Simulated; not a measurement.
**Mo$_{3}$Si: geometry relaxation**

System: Mo$_{3}$Si (P6/mmm, 4 atoms in the cell).
Method: DFT r2SCAN, scalar-relativistic, plane waves, PAW, no spin polarisation.

The structure was made by swapping elements on the sites of another compound; it need not be a known phase. It belongs to a series of runs on one base structure; here: Li3N type (P6/mmm, No. 191). Figures and captions count atoms from 1; the log counts them from 0 in places.

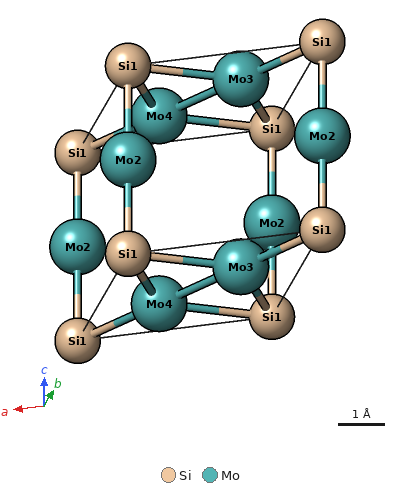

Fig. 1: The starting structure (ball-and-stick view of the cell of the calculation, seen at an oblique angle; atoms are numbered from 1 in the order of the input). An atom can appear more than once, as a periodic image. Near neighbours in the periodic cell (some may lie outside the picture): Si has 8 Mo at 2.28 to 2.53 Å; Mo has 2 Si at 2.28 Å; Mo has 3 Mo at 2.53 Å and 3 Si at 2.53 Å.

## Input
```yaml
crystal:
  lattice:
    - [4.3844012544, 0.0, 0.0]
    - [-2.1922006272, 3.7970028667, 0.0]
    - [0.0, 0.0, 4.5644118621]
  atoms:
    - { symbol: Si, position: [0.0, 0.0, 0.0] }
    - { symbol: Mo, position: [0.0, 0.0, 0.5] }
    - { symbol: Mo, position: [0.3333333333, 0.6666666667, 0.0] }
    - { symbol: Mo, position: [0.6666666667, 0.3333333333, 0.0] }
basis:
  ecutwfc: 500
kpoints:
  mp_grid: { grid: [12, 12, 10] }
hamiltonian:
  xc: r2scan
scf:
  occupations: { method: gaussian, width: 0.1 }
output:
  forces: true
  stress: true
  eigenvalues: true
  write_density: true
  write_potential: true
  elf: true
  volumetric_format: npy
relax:
  adjacent_minimum: "off"
  f_tol: 0.01
  max_steps: 80
  cell: { stress_tol: 0.05 }
```

Hardware: 1 thread of Arm Neoverse V2, 24 GiB of memory available, shared host.

Run as:
```bash
dft run input.yaml --threads 1 --pin off --max-ram 3072MiB --backend cpu --events-out ev --progress --plain --runs-dir out
```

## Log
```
Engine: dft, aarch64-unknown-linux-gnu
Pseudopotentials: kind: paw
Pseudopotential: Si, paw, valence charge 4, recommended cutoff 500 eV (meta_gga), Si.paw
Pseudopotential: Mo, paw, valence charge 14, recommended cutoff 500 eV (meta_gga), Mo.paw
Functional definition: r2SCAN
  parameter k0 = 0.174
  parameter k1 = 0.065
  parameter a1 = 4.9479
  exchange = r2scan_x(k0 = k0, k1 = k1, a1 = a1)
  correlation = r2scan_c
Crystal: 4 atoms, lattice volume = 75.986 Å³
Basis set: ecut = 500 eV, 1895 PW (Γ), exchange–correlation on 128×128×144 points (64 copies of the dense FFT grid, shifted against one another)
Bands: 28, of which v1, the nominal top of the filled ones, is band 23 counted from 1 (22 counted from 0)
Symmetry: 24 space group operations
Space group: P6/mmm (ITA 191), of the structure as read, at distance tolerance 4.2e-5 Å
k-points: 114 of 1440
Non-local potential: Si, projectors of the file, l = 0: 2, l = 1: 2, l = 2: 2
Non-local potential: Mo, projectors of the file, l = 0: 3, l = 1: 2, l = 2: 2, l = 3: 1
PAW form: soft (Blöchl's): semilocal exchange-correlation on the pseudo side does not see the compensation charge
PAW frozen core: Si, regenerated for the run's functional (the file was generated under x = pbe(κ = 0.804, μ = 0.2195149727645171), c = pbe(β = 0.06672455060314922))
PAW frozen core: Mo, regenerated for the run's functional (the file was generated under x = pbe(κ = 0.804, μ = 0.2195149727645171), c = pbe(β = 0.06672455060314922))
PAW one-centre angular grid: Si, 302 points (default); XC on 160 Gauss nodes
PAW one-centre angular grid: Mo, 590 points (default); XC on 160 Gauss nodes
Initial density: superposition of atomic densities (neutral atoms: chi_scale 0, normalization atom), corrected by the library's trained network
Initial wavefunctions: pseudopotential atomic-orbital guess
Functional: x = r2scan, c = r2scan; τ floored in thin density (d = 2e-4 eV/Å³)
SCF iter   1: F=—  HF=-15537.397475 eV  |F-HF|=—  |Δ(HF+E_count)|=         —  Δρ=1.24e-2  dr2=8.89e-2  dr2_τ=8.74e-2  ethr=1.77e-3  ⟨swp⟩=5.6  Hψ=12914  notcnv=0
preconditioner: auto → Kerker (q_TF=auto, 2.509 Å⁻¹)  [metal: Δε(μ)=0.014 eV  Ē_g=4.413 eV  σ=0.100 eV  W_gap=0.08  n_scr=20 (ndim 8)  ℏωp=20.0 eV  f_vac=0.000  D(μ)=6.83/eV (n_scr^D=82)]
SCF iter   2: F=—  HF=-15537.433405 eV  |F-HF|=—  |Δ(HF+E_count)|=   3.59e-2  Δρ=7.06e-3  dr2=2.45e-2  dr2_τ=8.49e-4  ethr=1.93e-4  ⟨swp⟩=2.1  Hψ=5816  notcnv=0  defer=6
SCF iter   3: F=—  HF=-15537.435229 eV  |F-HF|=—  |Δ(HF+E_count)|=   1.82e-3  Δρ=2.57e-3  dr2=1.08e-2  dr2_τ=1.06e-3  ethr=5.32e-5  ⟨swp⟩=2.3  Hψ=5561  notcnv=0  defer=6
SCF iter   4: F=—  HF=-15537.434724 eV  |F-HF|=—  |Δ(HF+E_count)|=   5.04e-4  Δρ=1.42e-3  dr2=3.23e-3  dr2_τ=2.23e-4  ethr=2.35e-5  ⟨swp⟩=1.9  Hψ=3523  notcnv=0  defer=6
SCF iter   5: F=—  HF=-15537.434651 eV  |F-HF|=—  |Δ(HF+E_count)|=   7.35e-5  Δρ=4.84e-4  dr2=2.80e-4  dr2_τ=1.85e-5  ethr=7.02e-6  ⟨swp⟩=1.4  Hψ=3256  notcnv=0  defer=6
SCF iter   6: F=—  HF=-15537.434711 eV  |F-HF|=—  |Δ(HF+E_count)|=   6.02e-5  Δρ=1.42e-4  dr2=4.03e-5  dr2_τ=7.51e-7  ethr=6.09e-7  ⟨swp⟩=2.2  Hψ=4109  notcnv=0  defer=6
SCF iter   7: F=—  HF=-15537.434717 eV  |F-HF|=—  |Δ(HF+E_count)|=   6.15e-6  Δρ=5.28e-5  dr2=5.50e-6  dr2_τ=8.76e-8  ethr=8.77e-8  ⟨swp⟩=2.0  Hψ=4063  notcnv=0  defer=8
SCF iter   8: F=—  HF=-15537.434718 eV  |F-HF|=—  |Δ(HF+E_count)|=   1.34e-6  Δρ=2.04e-5  dr2=7.63e-7  dr2_τ=2.17e-8  ethr=1.20e-8  ⟨swp⟩=2.0  Hψ=4217  notcnv=0  defer=8
SCF iter   9: F=-15537.434719 eV  HF=-15537.434719 eV  |F-HF|=2.57e-8  |Δ(HF+E_count)|=   3.93e-7  Δρ=4.75e-6  dr2=2.70e-8  dr2_τ=4.77e-10  ethr=2.17e-10  ⟨swp⟩=7.6  Hψ=22524  notcnv=0
SCF 1 converged in 9 iterations: F = -15537.434719 eV  dr2 = 2.70e-8
  greatest PAW one-centre occupation: 0.997 electrons in one spin orbital (limit 2), on the Mo atom at site 3 (counted from 0), in its partial waves of l = 0
relax step   1: F+E_penalty+E_count = -15537.43471879 eV  Δ(F+E_penalty+E_count) = +0.000e0 eV  max|allowed force component| = 8.095e-17 eV/Å  Δτ_max = 0.0000 Å  P = +0.155 GPa  Ω = 75.986 Å³  (9 SCF iters, dr2 threshold 1.00e-7 eV, accepted)
Crystal: 4 atoms, lattice volume = 76.088 Å³
Initial density: handed on by an earlier stage of this run
Initial wavefunctions: those handed on with the density
iter 1 solved again at ethr=2.64e-7 eV; its pass at ethr=3.10e-3 eV (dr2=1.21e-4 eV) is discarded
SCF iter   1: F=—  HF=-15537.434623 eV  |F-HF|=—  |Δ(HF+E_count)|=         —  Δρ=2.56e-4  dr2=1.19e-4  dr2_τ=1.84e-4  ethr=2.64e-7  ⟨swp⟩=3.6  Hψ=18264  notcnv=0
preconditioner: auto → Kerker (q_TF=auto, 2.509 Å⁻¹)  [metal: Δε(μ)=0.004 eV  Ē_g=4.363 eV  σ=0.100 eV  W_gap=0.02  n_scr=20 (ndim 8)  ℏωp=20.0 eV  f_vac=0.000  D(μ)=6.73/eV (n_scr^D=82)]
SCF iter   2: F=—  HF=-15537.434865 eV  |F-HF|=—  |Δ(HF+E_count)|=   2.41e-4  Δρ=1.66e-4  dr2=3.52e-5  dr2_τ=6.39e-6  ethr=2.59e-7  ⟨swp⟩=2.0  Hψ=4872  notcnv=0
SCF iter   3: F=—  HF=-15537.434864 eV  |F-HF|=—  |Δ(HF+E_count)|=   1.05e-6  Δρ=1.18e-4  dr2=2.90e-5  dr2_τ=2.24e-6  ethr=7.65e-8  ⟨swp⟩=1.9  Hψ=3623  notcnv=0
SCF iter   4: F=—  HF=-15537.434862 eV  |F-HF|=—  |Δ(HF+E_count)|=   1.93e-6  Δρ=5.73e-5  dr2=5.90e-6  dr2_τ=5.62e-7  ethr=6.31e-8  ⟨swp⟩=2.0  Hψ=3906  notcnv=0
SCF iter   5: F=-15537.434862 eV  HF=-15537.434862 eV  |F-HF|=1.20e-8  |Δ(HF+E_count)|=   8.05e-8  Δρ=1.53e-5  dr2=2.53e-7  dr2_τ=1.49e-8  ethr=8.70e-10  ⟨swp⟩=8.1  Hψ=22263  notcnv=0
SCF 2 converged in 5 iterations: F = -15537.434862 eV  dr2 = 2.53e-7
relax step   2: F+E_penalty+E_count = -15537.43486184 eV  Δ(F+E_penalty+E_count) = -1.430e-4 eV  max|allowed force component| = 2.220e-16 eV/Å  Δτ_max = 0.0000 Å  P = -0.019 GPa  Ω = 76.088 Å³  energy of the carried Pulay correction = -3.275e-5 eV  (5 SCF iters, dr2 threshold 4.00e-7 eV, accepted)
Initial wavefunctions: pseudopotential atomic-orbital guess (no wavefunctions were taken with the density)
iter 1 solved again at ethr=7.99e-8 eV; its pass at ethr=3.10e-3 eV (dr2=3.67e-5 eV) is discarded
SCF iter   1: F=—  HF=-15537.434892 eV  |F-HF|=—  |Δ(HF+E_count)|=         —  Δρ=2.23e-5  dr2=2.66e-7  dr2_τ=4.39e-8  ethr=7.99e-8  ⟨swp⟩=4.0  Hψ=22742  notcnv=0
preconditioner: auto → Kerker (q_TF=auto, 2.509 Å⁻¹)  [metal: Δε(μ)=0.004 eV  Ē_g=4.364 eV  σ=0.100 eV  W_gap=0.03  n_scr=20 (ndim 8)  ℏωp=20.0 eV  f_vac=0.000  D(μ)=6.72/eV (n_scr^D=82)]
SCF iter   2: F=—  HF=-15537.434895 eV  |F-HF|=—  |Δ(HF+E_count)|=   2.46e-6  Δρ=1.32e-5  dr2=1.31e-7  dr2_τ=1.85e-8  ethr=5.79e-10  ⟨swp⟩=2.1  Hψ=4609  notcnv=0
SCF iter   3: F=—  HF=-15537.434896 eV  |F-HF|=—  |Δ(HF+E_count)|=   1.09e-6  Δρ=7.03e-6  dr2=1.00e-7  dr2_τ=9.67e-9  ethr=2.85e-10  ⟨swp⟩=2.0  Hψ=4456  notcnv=0
SCF iter   4: F=—  HF=-15537.434896 eV  |F-HF|=—  |Δ(HF+E_count)|=   6.67e-8  Δρ=4.01e-6  dr2=1.83e-8  dr2_τ=2.74e-9  ethr=2.18e-10  ⟨swp⟩=1.6  Hψ=3387  notcnv=0
SCF iter   5: F=—  HF=-15537.434896 eV  |F-HF|=—  |Δ(HF+E_count)|=   8.62e-8  Δρ=1.38e-6  dr2=8.87e-10  dr2_τ=2.64e-10  ethr=3.97e-11  ⟨swp⟩=1.9  Hψ=3676  notcnv=0
SCF iter   6: F=—  HF=-15537.434896 eV  |F-HF|=—  |Δ(HF+E_count)|=   1.62e-8  Δρ=4.19e-7  dr2=1.78e-10  dr2_τ=1.01e-11  ethr=1.93e-12  ⟨swp⟩=2.3  Hψ=4731  notcnv=0
SCF iter   7: F=-15537.434896 eV  HF=-15537.434896 eV  |F-HF|=1.82e-11  |Δ(HF+E_count)|=  6.46e-10  Δρ=1.08e-7  dr2=1.44e-11  dr2_τ=5.30e-13  ethr=1.00e-12  ⟨swp⟩=5.3  Hψ=17107  notcnv=0
SCF 3 converged in 7 iterations: F = -15537.434896 eV  dr2 = 1.44e-11
relax step   3: F+E_penalty+E_count = -15537.43489601 eV  Δ(F+E_penalty+E_count) = -3.417e-5 eV  max|allowed force component| = 1.850e-16 eV/Å  Δτ_max = 0.0000 Å  P = -0.019 GPa  Ω = 76.088 Å³  stress off target by 2.02e-2 GPa  SCF on the basis re-selected at this cell (its energy is not comparable with the rows above)  (7 SCF iters)
```

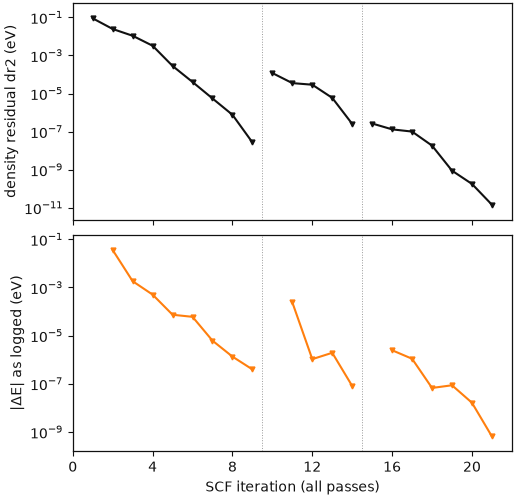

Fig. 2: Convergence of the self-consistent field: density residual dr2 and size of the energy change against the SCF iteration. The dotted lines part the SCF passes of the relaxation: geometry steps, rejected trials and re-solves on a re-selected basis. The passes take 9, 5 and 7 iterations.

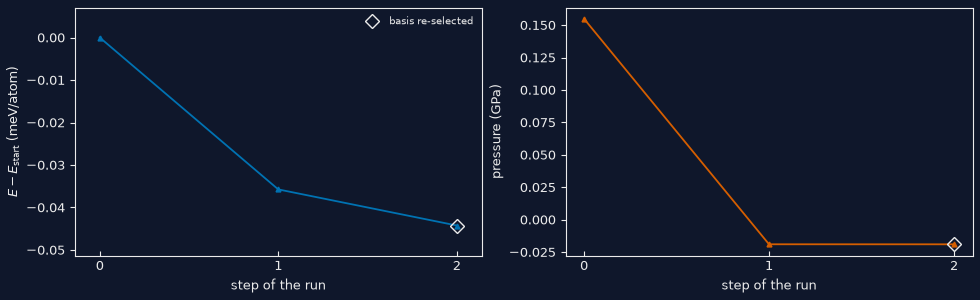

Fig. 3: Progress of the relaxation, step by step (the first geometry is step 0 here and step 1 in the log). No atom moves by more than 0.005 Å relative to the cell. Over 1 geometry step the energy falls by next to nothing (0.0 meV per atom). All forces vanish by symmetry, so only the cell relaxes. The pressure goes from 0.15 to −0.02 GPa. A last SCF at the same geometry on a re-selected plane-wave basis shifts the energy by next to nothing (0.0 meV per atom).

```
basis re-selected at this cell: Δ(F+E_penalty+E_count) = -3.417e-5 eV, ΔP = -0.000 GPa vs the last step (what re-selecting the basis moved, of the pressure what is left beyond the Pulay correction that the steps carried, after the strain that the cell walked since its last selection, with what the two solves' SCF thresholds leave and, on support functions, any second-order correction that the steps lacked; it is no measure of the basis error at this ecutwfc). This SCF's stress stands 2.02e-2 GPa from its target on what of the cell is left free (relax.cell.stress_tol is 5.00e-2 GPa) and its largest allowed force component is 1.85e-16 eV/Å (relax.f_tol is 1.00e-2 eV/Å): within both
SCF converged after 7 iterations
Free energy (F): -15537.434896 eV
Harris-Foulkes:  -15537.434896 eV  (|F-HF|=1.82e-11)
Internal energy: -15537.401290 eV  (E = F + TS)
E sigma→0 (E₀):  -15537.418093 eV
Entropy (-TS):   -0.033606 eV (-8.402 meV/atom)
Fermi energy:    13.749597 eV
--- Per-component energies (eV) ---
  E_band       = -459.036319
  E_kinetic    = 1362.855064
  E_local      = -3619.107367  (includes V_loc(G=0)·N_el)
  E_nonlocal   = 457.958909
  E_hartree    = 1269.755000
  E_xc         = -584.423814
  E_vxc        = -815.108647  (∫ρ·V_xc dr)
  E_paw        = -10172.990260  (= ΣΔE_a)
  E_vpaw       = -438.274104  (= ΣTr[D̂ρ^β])
  E_aug_tail   = 0.000005  (compensation charges beyond the density's cutoff)
  E_vtau       = 53.129760  (kinetic-family band-sum trace: ∫τ·v_τ [+ j·A + Jᵃ·Aᵃ] dr)
  E_ewald      = -4250.708782
  E_core_change = -0.740044  (= ΣΔE_core)
  E_smearing   = -0.033606  (= −TS)
  E_closure    = 0.000000  (closes the sum)
  Σ components = -15537.434896   (vs F -15537.434896, Δ=0.00e0)
--- Forces (eV/Å), atoms counted from 1 ---
  atom   1  Si    -0.00000000     0.00000000     0.00000000
  atom   2  Mo    -0.00000000    -0.00000000     0.00000000
  atom   3  Mo    -0.00000000     0.00000000    -0.00000000
  atom   4  Mo     0.00000000    -0.00000000     0.00000000
  max |Σ_I F_I| component: 1.79e-31 eV/Å
--- Stress (GPa, compression-positive) ---
       -0.020228      -0.000000       0.000000
       -0.000000      -0.020228      -0.000000
        0.000000      -0.000000      -0.016539
  P = ⅓ Tr σ = -0.0190 GPa (-0.190 kbar)
--- Band table (eV; the first three rows and the last of 114) ---
  k-point 0: bands = ["-49.1723", "-49.0109", "-48.5890", "-22.8593", "-22.8593", "-22.6178", "-22.5124", "-22.5124", "-22.3095", "-22.0077", "-21.6220", "-21.6220", "3.3240", "9.5529", "9.5529", "10.1728", "12.1241", "12.1241", "12.3423", "12.3423", "12.5162", "12.8515", "12.8578", "12.8578", "13.8036", "13.8036", "15.1585", "16.5773"]
  k-point 1: bands = ["-49.1720", "-49.0111", "-48.5890", "-22.8593", "-22.8593", "-22.6156", "-22.5121", "-22.5121", "-22.3136", "-22.0080", "-21.6224", "-21.6224", "3.4009", "9.4677", "9.4677", "10.2236", "11.8929", "12.1471", "12.1471", "12.2959", "12.2959", "13.0055", "13.0055", "13.2329", "13.8968", "13.8968", "15.2137", "16.4896"]
  k-point 2: bands = ["-49.1713", "-49.0115", "-48.5890", "-22.8592", "-22.8592", "-22.6095", "-22.5111", "-22.5111", "-22.3248", "-22.0084", "-21.6234", "-21.6234", "3.6173", "9.2774", "9.2774", "10.2508", "11.1667", "11.8466", "11.8466", "12.7401", "12.7401", "13.1622", "13.1622", "13.4418", "14.1656", "14.1656", "15.3654", "16.2348"]
  k-point 113: bands = ["-49.1692", "-48.8038", "-48.8038", "-23.0795", "-22.5600", "-22.5260", "-22.5260", "-22.2475", "-22.2475", "-22.1716", "-22.1716", "-21.4136", "5.3555", "8.3699", "9.4957", "9.4957", "11.6230", "11.6230", "11.9295", "11.9295", "12.2606", "12.4146", "13.6840", "13.6840", "14.0938", "14.0938", "16.5801", "16.9914"]
--- Relaxed structure (2 steps of the walk, 2 accepted, 1 SCFs on fresh bases) ---
  F+E_penalty+E_count = -15537.43489601 eV   max|allowed force component| = 1.850e-16 eV/Å   (the final SCF, on the basis selected at the relaxed cell)
  cell:  # Å, volume = 76.0885 Å³
    - [4.384091645449562, -7.424095973351328e-35, -1.329068929495063e-34]
    - [-2.192045822724781, 3.7967347374784413, -4.864729915757821e-35]
    - [-1.383636586921333e-34, -1.383636586921333e-34, 4.571186445453831]
  atoms:
    - { symbol: Si, position: [-6.062822274740457e-36, 6.423994924965691e-105, 0.0] }
    - { symbol: Mo, position: [6.303047308267907e-35, -2.6727647100921956e-51, 0.49999999999999994] }
    - { symbol: Mo, position: [0.3333333333333333, 0.6666666666666667, -1.758103419247859e-36] }
    - { symbol: Mo, position: [0.6666666666666667, 0.3333333333333333, 1.7581034192478536e-36] }
```

## Trajectory as extended XYZ (Å, eV, eV/Å), 3 frames, from step=1 to step=3
```
4
Lattice="4.3844 0.0000 0.0000 -2.1922 3.7970 0.0000 0.0000 0.0000 4.5644" Properties=species:S:1:pos:R:3:forces:R:3 step=1 energy=-15537.43472 pressure_GPa=0.15
Si    0.0000    0.0000    0.0000    0.0000   0.0000   0.0000
Mo    0.0000    0.0000    2.2822    0.0000   0.0000   0.0000
Mo    0.0000    2.5313    0.0000    0.0000   0.0000   0.0000
Mo    2.1922    1.2657    0.0000    0.0000   0.0000   0.0000
4
Lattice="4.3841 0.0000 0.0000 -2.1920 3.7967 0.0000 0.0000 0.0000 4.5712" Properties=species:S:1:pos:R:3:forces:R:3 step=2 energy=-15537.43486 pressure_GPa=-0.02
Si    0.0000    0.0000    0.0000    0.0000   0.0000   0.0000
Mo    0.0000    0.0000    2.2856    0.0000   0.0000   0.0000
Mo    0.0000    2.5312    0.0000    0.0000   0.0000   0.0000
Mo    2.1920    1.2656    0.0000    0.0000   0.0000   0.0000
4
Lattice="4.3841 0.0000 0.0000 -2.1920 3.7967 0.0000 0.0000 0.0000 4.5712" Properties=species:S:1:pos:R:3:forces:R:3 step=3 energy=-15537.43490 pressure_GPa=-0.02
Si    0.0000    0.0000    0.0000    0.0000   0.0000   0.0000
Mo    0.0000    0.0000    2.2856    0.0000   0.0000   0.0000
Mo    0.0000    2.5312    0.0000    0.0000   0.0000   0.0000
Mo    2.1920    1.2656    0.0000    0.0000   0.0000   0.0000
```

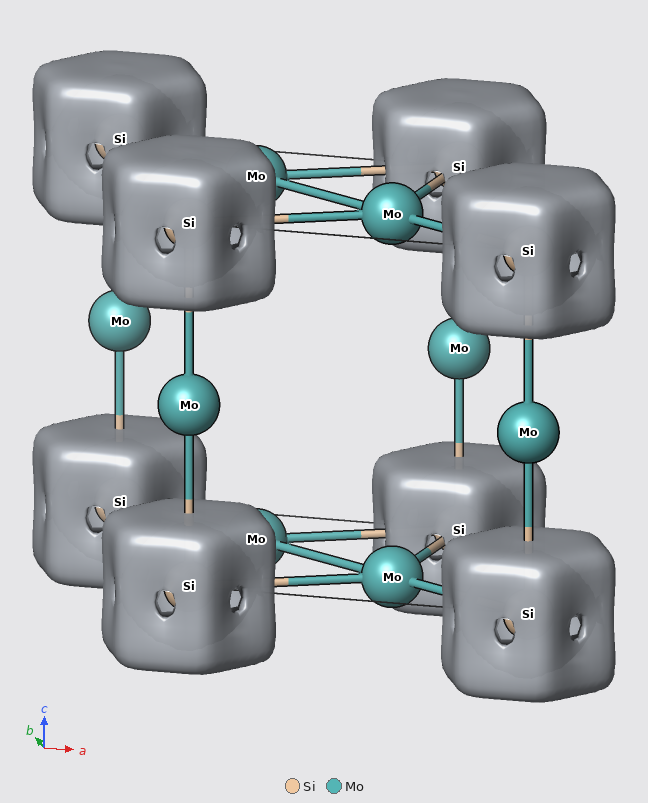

Fig. 4: Isosurface of the electron localisation function at 0.6 (grey), seen slightly off an axis. Core shells and regions of very low density are left out. Sticks mark near contacts. The outline is the cell set on symmetry axes. Profiles from the grid: Si–Mo (2.29 Å): the ELF is about 0.45 at the midpoint. Mo–Mo (2.53 Å): the ELF is about 0.40 at the midpoint (no localised pair between them). In a PAW calculation such maps are meaningful between the atoms, not at the nuclei.

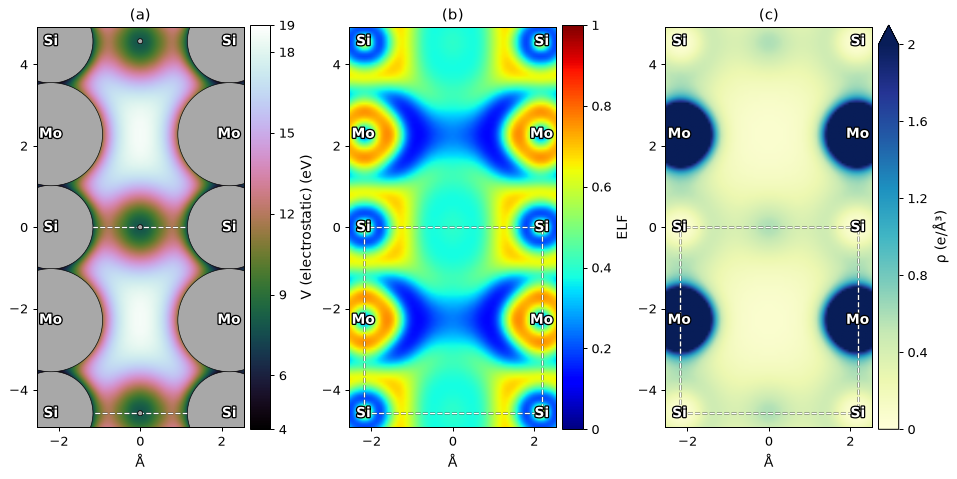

Fig. 5: (a) electrostatic potential (local pseudopotential plus Hartree) felt by an electron; (b) electron localisation function; (c) valence electron density on the (010) plane of the conventional cell. Grey discs, where drawn, cover atomic cores. Atoms in the plane: Si and Mo. Si–Mo (2.29 Å): the density is about 0.68 e/Å³ at the midpoint; the ELF is about 0.45 at the midpoint. Away from the nuclei the density in this plane falls to 0.06 e/Å³ at its lowest. The strong features right at Mo lie inside the PAW spheres (semicore, d or f shells) and say nothing about bonding. Outside the cores the potential energy rises away from the atoms and is highest about 2.2 Å from the nearest atoms; outside the discs it spans about 14 eV, and its zero is arbitrary.

## Key numbers

| quantity | value |
| --- | --- |
| outcome | converged |
| space group (tolerance 0.01 Å) | P6/mmm (191) |
| electrons treated | 46 |
| free energy | −15537.4349 eV |
| Fermi energy | 13.750 eV |
| gap on the k-point mesh | none (metallic) |
| pressure | −0.02 GPa |
| final volume | 76.09 Å³ |
| largest force (length of the vector) at the end | under 0.001 eV/Å |
| final cell | a = 4.384 Å, b = 4.384 Å, c = 4.571 Å, α = 90.00°, β = 90.00°, γ = 120.00° |
| wall time | 93 s |
| peak memory | 0.66 GiB |
